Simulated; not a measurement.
# KI: band-structure calculation (part 1 of 2)

The run: band-structure calculation of KI (Imm2, 2 atoms in the cell). Method and program: DFT, PBE, plane waves, PAW, no spin polarisation.

The structure was built on a prototype by a generator. The geometry comes from this level: r2SCAN (a point of a series of strains). It belongs to a series of runs on one base structure; here: shear_xy strain -5.0%.

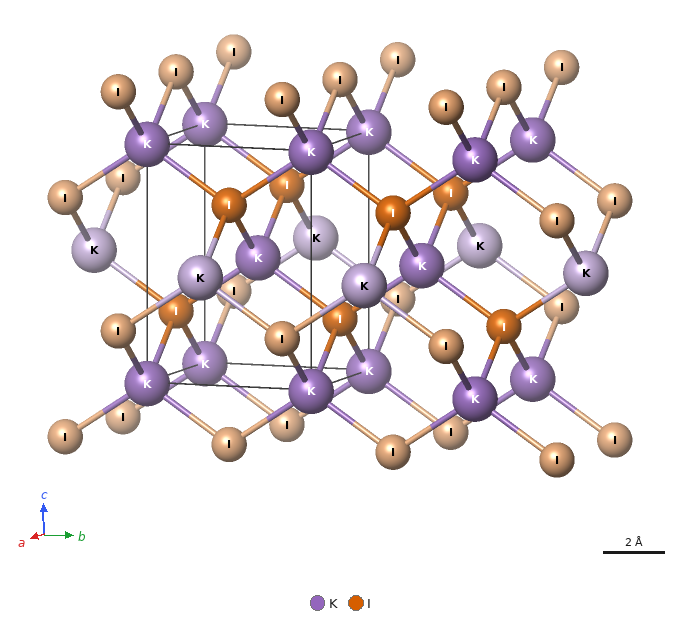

The input geometry (ball-and-stick view of the cell 2 times as large as that of the calculation, set on its symmetry axes, repeated 1 × 2 × 1, seen slightly off an axis; neighbours outside the cell are drawn fainter). An atom can appear more than once, as a periodic image.

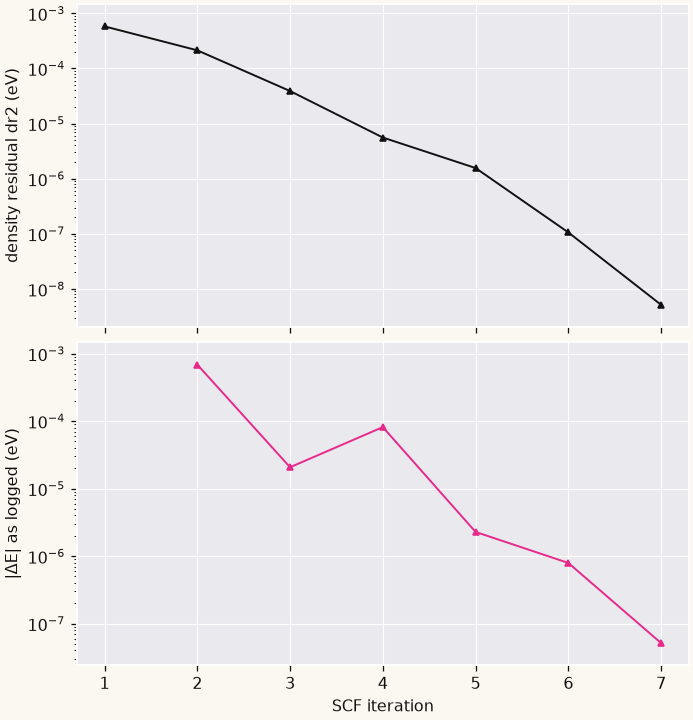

Convergence of the self-consistent field: density residual dr2 and size of the energy change against the SCF iteration. The residual falls at every step.

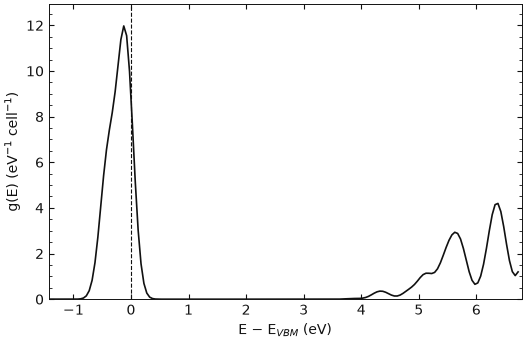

Density of states (the curve is built from the levels of the k mesh with Gaussians 0.3 eV wide, which also blur the band edges), with energies from the valence-band top. There is a gap of 3.88 eV on the k-point mesh. Small ripples come from the finite k-point mesh.

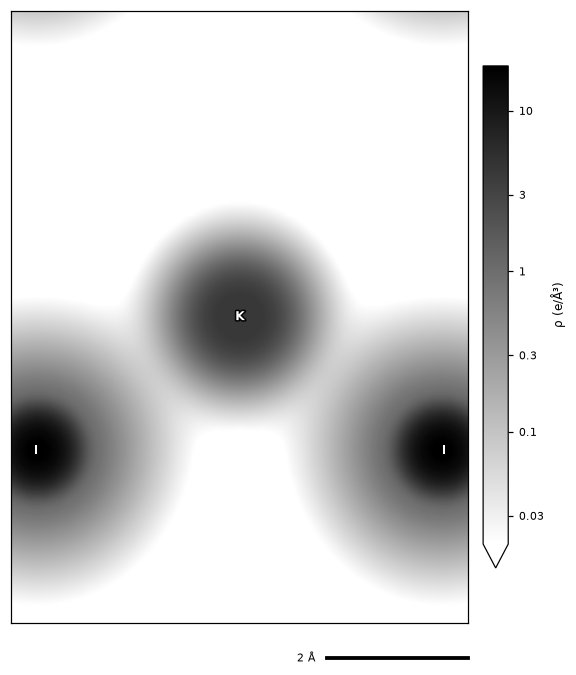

Valence electron density on the (100) plane of the conventional cell. K–I (3.44 Å): ρ is about 0.1 e/Å³ halfway, with its minimum of 0.08 e/Å³ about 1.5 Å from K. The density dies away to nearly zero in the voids. The fields are those of the smooth PAW valence density.

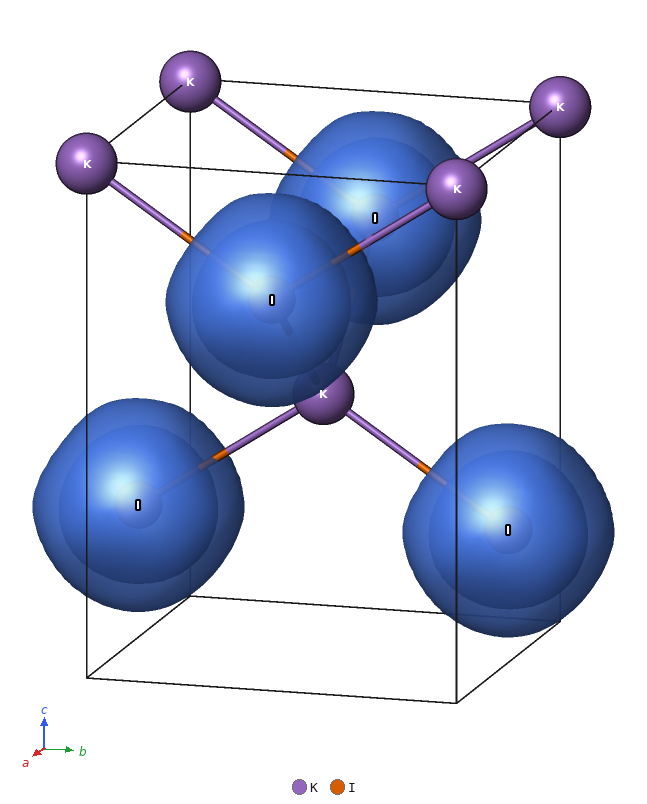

Isosurface of the electron localisation function at 0.75 (blue), seen slightly off an axis. Core shells and regions of very low density are left out. Sticks mark near contacts. The outline is the cell set on symmetry axes. Profiles from the grid: K–I (3.43 Å): the ELF peaks at about 0.80 in the valence shell of I, 1.3 Å from its nucleus, and drops to about 0.05 between the two atoms (ionic bonding with no shared pair).

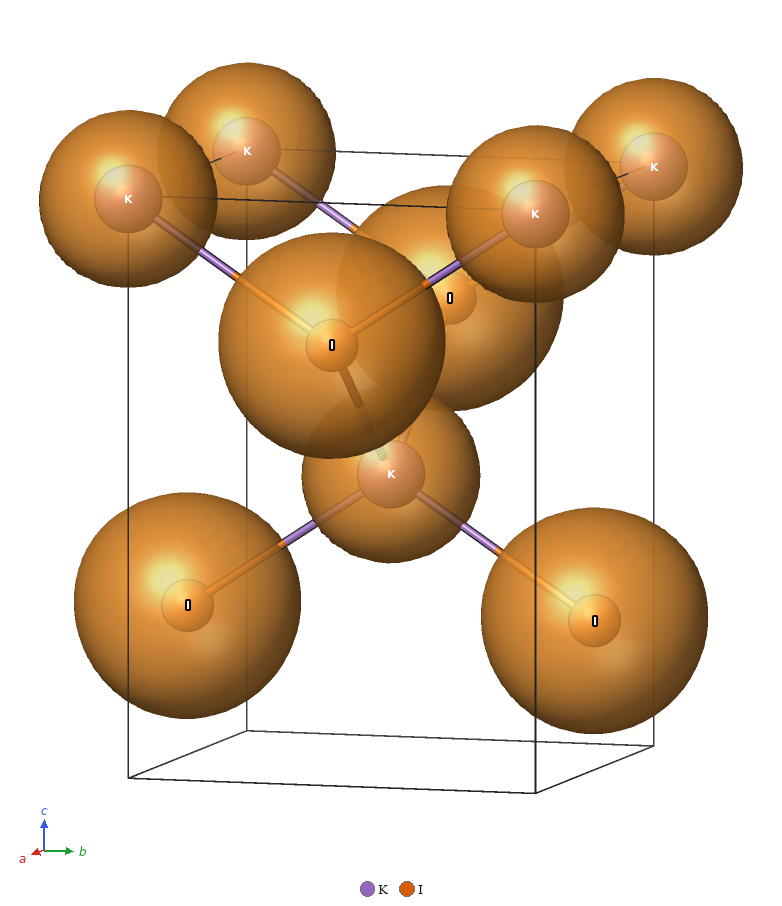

Isosurface of the valence charge density (pseudo) at 0.15 e/Å³ (orange), seen slightly off an axis. Sticks mark near contacts. The outline is the cell set on symmetry axes. At this value the density breaks into separate islands; it holds about 90 % of the electrons treated as valence (semicore included). It is pinched off along the K–I (3.43 Å) contacts. On the grid the lowest density along these lines, outside the cores, is 0.08 e/Å³ (K–I, 3.43 Å).

The input and output of the run follow.

Input
```yaml
crystal:
  lattice:
    - [-0.0991473524, 3.9658940977, 3.9658940977]
    - [3.9658940977, -0.0991473524, 3.9658940977]
    - [3.8667467452, 3.8667467452, 0.0]
  atoms:
    - { symbol: K, position: [-0.0058636085, -0.0058636085, 0.0058636085] }
    - { symbol: I, position: [0.2558636085, 0.2558636085, 0.2441363915] }
kpoints:
  mp_grid: { grid: [6, 6, 6] }
  band_path:
    path:
      - [0.0, 0.0, 0.0]
      - [-0.5, -0.5, 0.0]
      - [-0.375, -0.375, 0.25]
      - [-0.375, 0.0, 0.375]
      - [0.0, 0.0, 0.5]
      - [-0.5, -0.25, 0.25]
      - [-0.09375, 0.09375, 0.0]
    npoints: 1
hamiltonian:
  xc: pbe
scf:
  occupations: { method: fermi_dirac, width: 0.02 }
  n_extra_bands: 4
output:
  forces: true
  stress: true
  eigenvalues: true
  write_density: true
  write_potential: true
  elf: true
  volumetric_format: npy
```

Run as:
```bash
dft run input.yaml --threads 4 --pin off --max-ram 4608MiB --backend cpu --events-out ev --progress --plain --runs-dir out
```

What the program printed
```
scf.n_extra_bands = 4 over 13 filled bands (N_el = 26.0): the run solves 17 bands
Engine: dft, x86_64-unknown-linux-gnu
Pseudopotentials: kind: paw
Pseudopotential: K, paw, valence charge 9, recommended cutoff 420 eV (normal), K.paw
Pseudopotential: I, paw, valence charge 17, recommended cutoff 420 eV (normal), I.paw
Functional definition: PBE
  parameter kappa = 0.804
  parameter beta = 0.06672455060314922
  exchange = pbe_x(kappa = kappa, mu = beta*pi^2/3)
  correlation = pbe_c(beta = beta)
Crystal: 2 atoms, lattice volume = 124.676 Å³
Basis set: ecut = 420 eV, 2433 PW (Γ), exchange–correlation on 80×80×80 points (8 copies of the dense FFT grid, shifted against one another)
Bands: 17, of which v1, the nominal top of the filled ones, is band 13 counted from 1 (12 counted from 0)
Symmetry: 4 space group operations
Space group: Imm2 (ITA 44), of the structure as read, at distance tolerance 5.0e-5 Å
k-points: 46 of 216 (time reversal used)
Non-local potential: K, projectors of the file, l = 0: 3, l = 1: 2, l = 2: 2
Non-local potential: I, projectors of the file, l = 0: 2, l = 1: 2, l = 2: 2, l = 3: 2
PAW form: soft (Blöchl's): semilocal exchange-correlation on the pseudo side does not see the compensation charge
PAW one-centre angular grid: K, 110 points (default); XC on 64 Gauss nodes
PAW one-centre angular grid: I, 590 points (default); XC on 64 Gauss nodes
Initial density: superposition of atomic densities (neutral atoms: chi_scale 0, normalization atom), corrected by the library's trained network
Initial wavefunctions: pseudopotential atomic-orbital guess
Functional: x = pbe(κ = 0.804, μ = 0.2195149727645171), c = pbe(β = 0.06672455060314922)
```

The PBE single point behind this (2 atoms in its input) took 3.1 s (wall time) on 4 threads of Intel Xeon Platinum 8259CL (Skylake/Cascade Lake), with a peak memory of 0.56 GiB. The host was shared, and the program was a development build.
